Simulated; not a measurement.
# Run report: SnI2, Wannier-function calculation

The run: Wannier-function calculation of SnI2 (3 atoms in the cell). Method and program: maximally localised Wannier functions of r2SCAN bands, plane waves, PAW, no spin polarisation.

The structure was built on a prototype by a generator. The geometry comes from this level: r2SCAN. It belongs to a series of runs on one base structure; here: anion s p. Figures and captions count atoms from 1; the log counts them from 0 in places.

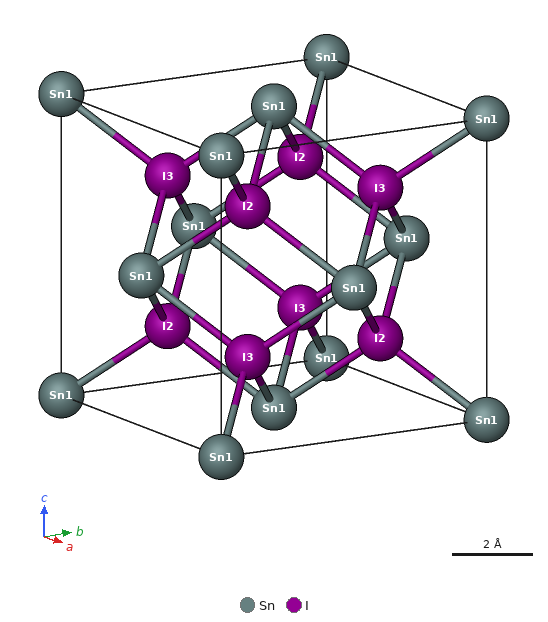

Fig. 1: The structure (ball-and-stick view of the cell 4 times as large as that of the calculation, set on its symmetry axes, seen at an oblique angle; atoms are numbered from 1 in the order of the input). Near neighbours in the crystal (not all of them lie inside the picture): Sn has 8 I at 3.39 Å; I has 4 Sn at 3.39 Å.

## Summary

```csv
quantity,value
outcome,converged
space group (tolerance 0.01 Å),Fm-3m (225)
electrons treated,48
free energy,−21095.7944 eV
total spread of the Wannier functions,19.850 Å²
Fermi energy,5.318 eV
gap on the k-point mesh,1.76 eV
hardware,"4 threads of Arm Neoverse V1, 24 GiB of memory available, shared host"
wall time,5.1 s (CPU time 19 s)
peak memory,0.69 GiB
```

Spin-orbit coupling is left out, which matters for I.

## Input
```yaml
crystal:
  lattice:
    - [0.0, 3.9144023984, 3.9144023984]
    - [3.9144023984, 0.0, 3.9144023984]
    - [3.9144023984, 3.9144023984, 0.0]
  atoms:
    - { symbol: Sn, position: [0.0, 0.0, 0.0] }
    - { symbol: I, position: [0.25, 0.25, 0.25] }
    - { symbol: I, position: [0.75, 0.75, 0.75] }
kpoints:
  mp_grid: { grid: [4, 4, 4] }
  band_path:
    path:
      - [[0.0, 0.0, 0.0], [0.5, 6.916650485181e-17, 0.5], [0.625, 0.25, 0.625]]
      - [[0.375, 0.375, 0.75], [0.0, 0.0, 0.0], [0.5, 0.5, 0.5], [0.5, 0.25, 0.75], [0.5, 6.916650485181e-17, 0.5]]
    npoints: 10
hamiltonian:
  xc: r2scan
scf:
  occupations: { method: fixed }
  n_extra_bands: 6
output:
  forces: false
  stress: false
  eigenvalues: true
  wannier:
    kmesh: [4, 4, 4]
    projections: [{ species: I, l: s, shell: 5 }, { species: I, l: p, shell: 5 }]
    minimise: true
    write_hr: true
    conv_tol: 1.0e-08
    max_iter: 3000
```

## File wannier.win
```
! dft wannier90 interface
! projections by site (counted from 0) and shell: 1 5S, 2 5S, 1 5P, 2 5P
! states of the run's bands (counted from 1): 16-17, 19-24
! their least projectability: 0.5523
num_bands = 8
num_wann  = 8
num_iter  = 2000
conv_tol = 1e-8
conv_window = 5
guiding_centres = true
write_hr = true

begin unit_cell_cart
Ang
                      0.0             3.9144023984             3.9144023984
             3.9144023984                      0.0             3.9144023984
             3.9144023984             3.9144023984                      0.0
end unit_cell_cart

begin atoms_frac
Sn                       0.0                      0.0                      0.0
I                       0.25                     0.25                     0.25
I                       0.75                     0.75                     0.75
end atoms_frac

mp_grid = 4 4 4
```

Run as:
```bash
dft run input.yaml --threads 4 --pin off --max-ram 3686MiB --backend cpu --events-out ev --progress --plain --runs-dir out
```

## The program's output
```
scf.n_extra_bands = 6 over 24 filled bands (N_el = 48.0): the run solves 30 bands
Engine: dft, aarch64-unknown-linux-gnu
Pseudopotentials: kind: paw
Pseudopotential: Sn, paw, valence charge 14, recommended cutoff 500 eV (meta_gga), Sn.paw
Pseudopotential: I, paw, valence charge 17, recommended cutoff 500 eV (meta_gga), I.paw
Functional definition: r2SCAN
  parameter k0 = 0.174
  parameter k1 = 0.065
  parameter a1 = 4.9479
  exchange = r2scan_x(k0 = k0, k1 = k1, a1 = a1)
  correlation = r2scan_c
Crystal: 3 atoms, lattice volume = 119.957 Å³
Basis set: ecut = 500 eV, 3071 PW (Γ), exchange–correlation on 180×180×180 points (64 copies of the dense FFT grid, shifted against one another)
Bands: 30, of which v1, the nominal top of the filled ones, is band 24 counted from 1 (23 counted from 0)
Symmetry: 48 space group operations
Space group: Fm-3m (ITA 225), of the structure as read, at distance tolerance 4.9e-5 Å
k-points: 8 of 64
Non-local potential: Sn, projectors of the file, l = 0: 2, l = 1: 2, l = 2: 2, l = 3: 2
Non-local potential: I, projectors of the file, l = 0: 2, l = 1: 2, l = 2: 2, l = 3: 2
PAW form: soft (Blöchl's): semilocal exchange-correlation on the pseudo side does not see the compensation charge
PAW frozen core: Sn, regenerated for the run's functional (the file was generated under x = pbe(κ = 0.804, μ = 0.2195149727645171), c = pbe(β = 0.06672455060314922))
PAW frozen core: I, regenerated for the run's functional (the file was generated under x = pbe(κ = 0.804, μ = 0.2195149727645171), c = pbe(β = 0.06672455060314922))
PAW one-centre angular grid: Sn, 590 points (default); XC on 249 of its mesh's 2787 points in the sphere
PAW one-centre angular grid: I, 590 points (default); XC on 160 Gauss nodes
Initial density: superposition of atomic densities (neutral atoms: chi_scale 0, normalization atom), corrected by the library's trained network
Initial wavefunctions: pseudopotential atomic-orbital guess
Functional: x = r2scan, c = r2scan; τ floored in thin density (d = 2e-4 eV/Å³)
SCF iter   1: F=—  HF=-21095.787415 eV  |F-HF|=—  |Δ(HF+E_count)|=         —  Δρ=2.60e-3  dr2=9.13e-3  dr2_τ=1.67e-3  ethr=1.77e-3  ⟨swp⟩=5.1  Hψ=882  notcnv=0  defer=27
preconditioner: auto → Resta (q_TF=auto, 2.342 Å⁻¹)  ε∞=3.1  [insulator: Δε(μ)=1.772 eV  Ē_g=9.829 eV  n_scr=26 (ndim 8)  ℏωp=14.4 eV  f_vac=0.129  ε∞_Penn≈3.1]
SCF iter   2: F=—  HF=-21095.794117 eV  |F-HF|=—  |Δ(HF+E_count)|=   6.70e-3  Δρ=1.38e-3  dr2=3.08e-3  dr2_τ=3.60e-5  ethr=1.90e-5  ⟨swp⟩=2.4  Hψ=441  notcnv=0  defer=28
SCF iter   3: F=—  HF=-21095.794401 eV  |F-HF|=—  |Δ(HF+E_count)|=   2.84e-4  Δρ=4.29e-4  dr2=1.67e-4  dr2_τ=1.16e-5  ethr=6.41e-6  ⟨swp⟩=2.8  Hψ=453  notcnv=0  defer=28
SCF iter   4: F=—  HF=-21095.794327 eV  |F-HF|=—  |Δ(HF+E_count)|=   7.39e-5  Δρ=1.78e-4  dr2=3.76e-5  dr2_τ=6.58e-7  ethr=3.48e-7  ⟨swp⟩=2.0  Hψ=419  notcnv=0  defer=28
SCF iter   5: F=—  HF=-21095.794373 eV  |F-HF|=—  |Δ(HF+E_count)|=   4.57e-5  Δρ=4.70e-5  dr2=4.69e-6  dr2_τ=1.39e-7  ethr=7.84e-8  ⟨swp⟩=2.0  Hψ=419  notcnv=0  defer=27
SCF iter   6: F=—  HF=-21095.794376 eV  |F-HF|=—  |Δ(HF+E_count)|=   3.40e-6  Δρ=1.73e-5  dr2=3.77e-7  dr2_τ=8.96e-9  ethr=9.77e-9  ⟨swp⟩=2.2  Hψ=309  notcnv=0  defer=27
SCF iter   7: F=-21095.794376 eV  HF=-21095.794376 eV  |F-HF|=4.43e-8  |Δ(HF+E_count)|=   4.23e-7  Δρ=6.84e-6  dr2=4.34e-8  dr2_τ=1.60e-9  ethr=2.08e-10  ⟨swp⟩=11.5  Hψ=1172  notcnv=0
SCF 1 converged in 7 iterations: F = -21095.794376 eV  dr2 = 4.34e-8
  greatest PAW one-centre occupation: 0.999 electrons in one spin orbital (limit 2), on the I atom at site 2 (counted from 0), in its partial waves of l = 2
NSCF: frozen V_eff on 62 k-points
NSCF: frozen V_eff on 11 k-points
the Wannier pass solved 11 of the 64 points of its mesh, and has the states at the others by symmetry: states obtained by the crystal's operations at points that were solved too leave a residual of 2.84e-13 eV (read by the count's bands and the next), within 6.67e-6 eV
SCF converged after 7 iterations
Free energy (F): -21095.794376 eV
Harris-Foulkes:  -21095.794376 eV  (|F-HF|=4.43e-8)
Internal energy: -21095.794376 eV  (E = F + TS)
E sigma→0 (E₀):  -21095.794376 eV
Fermi energy:    5.318474 eV
--- Per-component energies (eV) ---
  E_band       = -946.014898
  E_kinetic    = 560.028677
  E_local      = -5176.792611  (includes V_loc(G=0)·N_el)
  E_nonlocal   = -215.591510
  E_hartree    = 2727.623207
  E_xc         = -616.896811
  E_vxc        = -383.343899  (∫ρ·V_xc dr)
  E_paw        = -13830.104455  (= ΣΔE_a)
  E_vpaw       = -1208.245915  (= ΣTr[D̂ρ^β])
  E_aug_tail   = -0.000056  (compensation charges beyond the density's cutoff)
  E_vtau       = 22.700390  (kinetic-family band-sum trace: ∫τ·v_τ [+ j·A + Jᵃ·Aᵃ] dr)
  E_ewald      = -4544.942243
  E_core_change = 0.881426  (= ΣΔE_core)
  E_smearing   = -0.000000  (= −TS)
  E_closure    = -0.000000  (closes the sum)
  Σ components = -21095.794376   (vs F -21095.794376, Δ=0.00e0)
--- Band table (eV; the first three rows and the last of 8) ---
  k-point 0: bands = ["-39.6370", "-39.6370", "-39.6366", "-39.6366", "-39.6366", "-39.6357", "-39.6357", "-39.6357", "-39.6336", "-39.6336", "-16.7293", "-16.7293", "-16.7264", "-16.7264", "-16.7264", "-7.4819", "-6.0948", "0.2559", "2.9081", "2.9081", "2.9081", "3.9858", "3.9858", "3.9858", "7.3372", "7.3372", "7.3372", "11.5101", "11.5101", "11.6303"]
  k-point 1: bands = ["-39.6365", "-39.6365", "-39.6364", "-39.6364", "-39.6364", "-39.6358", "-39.6358", "-39.6358", "-39.6341", "-39.6341", "-16.7293", "-16.7293", "-16.7269", "-16.7261", "-16.7261", "-7.2658", "-6.2726", "-0.4105", "2.7955", "2.8536", "2.8536", "3.7744", "3.7744", "4.8717", "7.8382", "7.8382", "7.9066", "12.3968", "12.3968", "12.4720"]
  k-point 2: bands = ["-39.6361", "-39.6361", "-39.6361", "-39.6361", "-39.6361", "-39.6361", "-39.6353", "-39.6353", "-39.6353", "-39.6353", "-16.7294", "-16.7294", "-16.7274", "-16.7258", "-16.7258", "-6.7672", "-6.7321", "-0.9518", "2.8387", "2.8387", "2.9606", "3.5335", "3.5335", "5.1126", "8.5390", "8.5390", "9.2004", "11.9244", "12.7521", "12.7521"]
  k-point 7: bands = ["-39.6364", "-39.6364", "-39.6363", "-39.6363", "-39.6361", "-39.6361", "-39.6359", "-39.6358", "-39.6343", "-39.6343", "-16.7294", "-16.7292", "-16.7269", "-16.7269", "-16.7253", "-6.6869", "-6.6869", "-1.5103", "1.5941", "3.0187", "3.0187", "4.2223", "5.0978", "5.1654", "8.5575", "8.7373", "8.7373", "11.9677", "13.4852", "13.4852"]
Wannier search: line search 1 of at most 3000: gauge-dependent spread (as the search counts it) 5.5056859 Å², largest recent change 2.2e-1 Å² and fall left 2.5e-4 Å² against conv_tol 1.0e-8 Å², 0 stops escaped
```

## File wannier.spreads.toml
```
omega_i_ang2 = 18.00560356340131
omega_d_ang2 = 0.010263632257260704
omega_od_ang2 = 1.834431497106828
omega_total_ang2 = 19.850298692765396
least_projectability = 0.5523113567911219
b_vectors_match_mmn = true
n_iter = 24
converged = true
rejected_fitted_steps = 0

[[wannier]]
r = [6.291456024921412, 5.451751170165621, 5.451751170498401]
spread = 2.481287335876786

[[wannier]]
r = [2.3770536264862225, 1.5373487720972543, 2.3770536263193236]
spread = 2.481287336285982

[[wannier]]
r = [5.451751170269616, 6.291456024894774, 5.451751170363857]
spread = 2.4812873363625414

[[wannier]]
r = [1.5373487719681098, 1.5373487718747947, 1.537348772099894]
spread = 2.481287336387388

[[wannier]]
r = [2.3770536262760062, 2.377053626304606, 1.5373487719250796]
spread = 2.481287336406387

[[wannier]]
r = [6.291456024790222, 6.291456024852209, 6.29145602505463]
spread = 2.481287336649487

[[wannier]]
r = [1.5373487718517616, 2.377053626414464, 2.377053626310267]
spread = 2.481287337364968

[[wannier]]
r = [5.451751170288483, 5.451751170434205, 6.291456024692565]
spread = 2.4812873374319224

[[curvature_check]]
after_line_search = 9
omega_tilde_before_ang2 = 5.505168942111806
krylov_steps = 89
lowest_ritz_value_ang2 = -2.6176942912540224
residual_ang2 = 5.381598480390159e-18
settled = true
first_negative_step = 2
curvature_along_ang2 = -1.3381619436770011
angle_rad = 1.5707963267948966
omega_tilde_after_ang2 = 3.5279834427319807
outcome = "escaped"

[[curvature_check]]
after_line_search = 24
omega_tilde_before_ang2 = 1.8446951293640887
krylov_steps = 21
lowest_ritz_value_ang2 = 1.577788454420125
residual_ang2 = 1.0226242256920005e-8
settled = true
outcome = "no-negative-curvature"
```

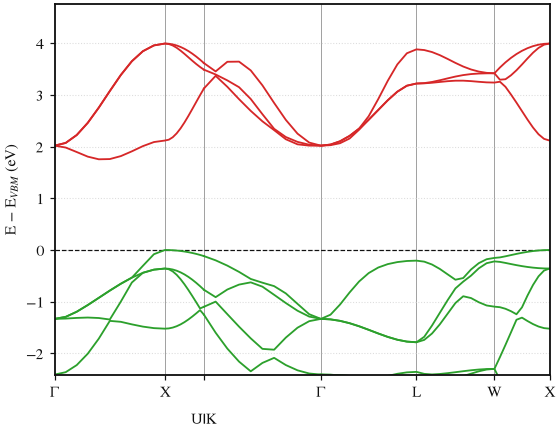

Fig. 2: Band structure along Γ–X–U|K–Γ–L–W–X, with energies from the valence-band top. There is a gap of 1.75 eV on this path, indirect, from X to between Γ and X.
